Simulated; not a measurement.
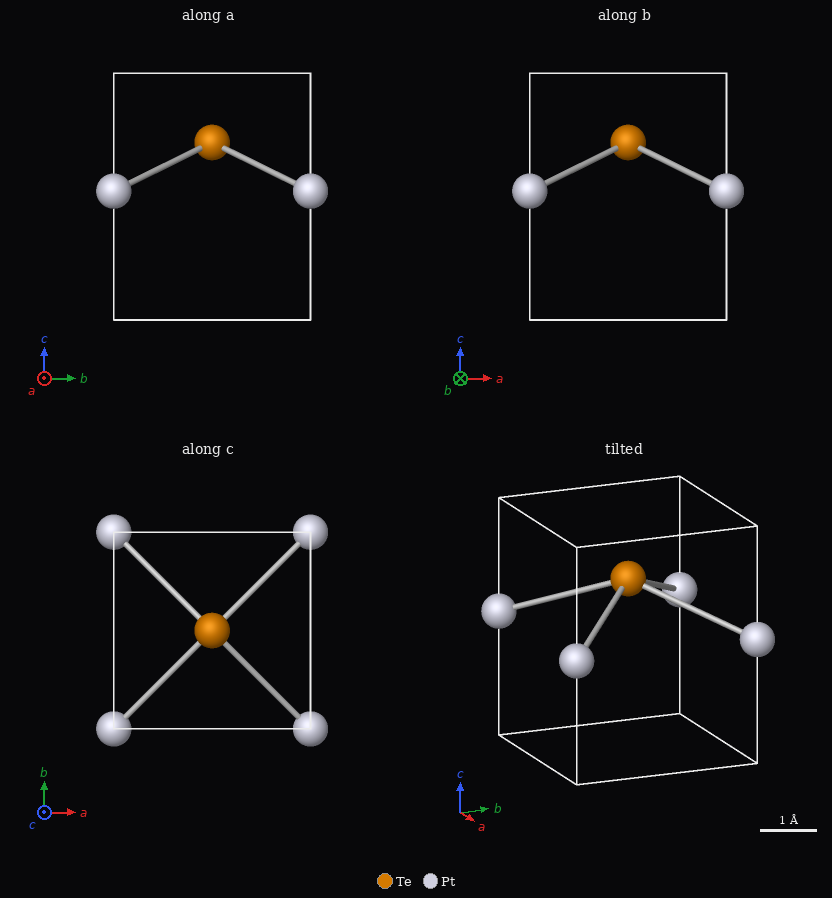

The image is a ball-and-stick drawing of a crystal, viewed along the a axis, along the b axis, along the c axis and slightly off an axis. The edges of the conventional unit cell are marked.

Lattice parameters: a = 3.571 Å, b = 3.571 Å, c = 4.482 Å, α = 90.00°, β = 90.00°, γ = 90.00°. Put a along x and b in the xy plane.

Transcribe the picture into a POSCAR file, with free fractional coordinates to two decimals.

```
Te Pt
1.0
     3.571    0.000    0.000
     0.000    3.571    0.000
     0.000    0.000    4.482
Te Pt
1 1
Direct
  0.50 0.50 0.72
  0.00 0.00 0.52
```

The cell started as a random cell made by a generator, so it need not be a real form of the compound. Earlier steps of the study, as a rule a relaxation of our own, may have changed the cell and positions, so they can lie some per cent off the listed ones. It was the input of a calculation with the program.

Cost: the PBE single point behind this (2 atoms in its input) took 2 min of wall time on one thread of Arm Neoverse V1, with a peak memory of 0.69 GiB. The host was shared with other jobs. The program was a development build.
